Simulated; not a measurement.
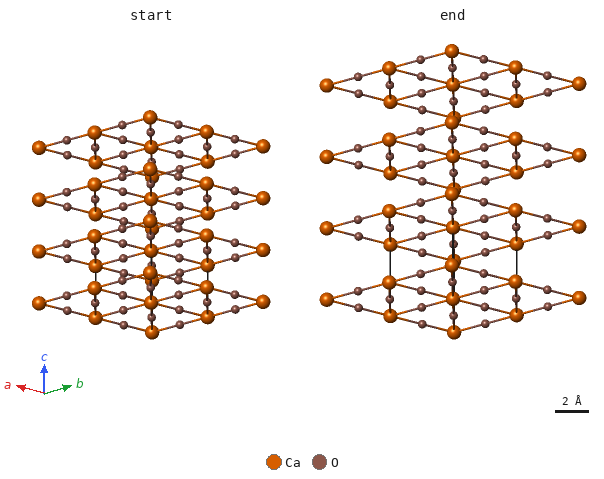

The structure of solid CaO₃ (a generated structure, set up in P6/mmm) (coarse preliminary run) before (left) and after (right) a relaxation, at one scale.

A ball-and-stick model of the cell of the calculation, repeated 2 × 2 × 3 with one cell outlined, seen from a free direction.

These are results of DFT PBE, scalar-relativistic, plane waves, PAW, not measurements. Set-up: plane-wave cutoff 420 eV; k-point mesh 6 × 6 × 6; occupations gaussian; smearing width 0.1 eV; no spin polarisation; cell and atoms relaxed; force threshold 0.04 eV/Å; at most 70 steps.

Describe what moved and what it gained.

Answer. The atoms keep their places relative to the cell (all moves are under 0.005 Å). The drawn cell changes as follows: a = b 3.974 → 4.477 Å (+12.6 %), c 3.586 → 4.939 Å (+37.8 %); the volume changes by +74.8 %. Among the contacts that change: Ca–O 1.987 → 2.238 Å. The space group stays P6/mmm (No. 191). The energy falls by 593 meV per atom in 13 accepted moves (20 points after the start). All forces vanish by symmetry, so only the cell relaxes. Pressure: 47.17 GPa at the start and 0.12 GPa at the end. The line search rejected the trial step at point 13 of the run, counted from 0. At 6 points the geometry stayed and the basis and grid were re-selected for the new cell (energy shift of 49.6 meV per atom at most each time).

Time and hardware: the PBE cell relaxation behind this (4 atoms in its input) needed 41 s (wall time) on one thread of Intel Xeon Platinum 8259CL (Skylake/Cascade Lake), with a peak memory of 0.39 GiB. The command was `dft run input.yaml --threads 1 --pin off --max-ram 2048MiB --backend cpu --events-out ev --progress --plain --runs-dir out`. The host was shared with other jobs. The program was a development build.
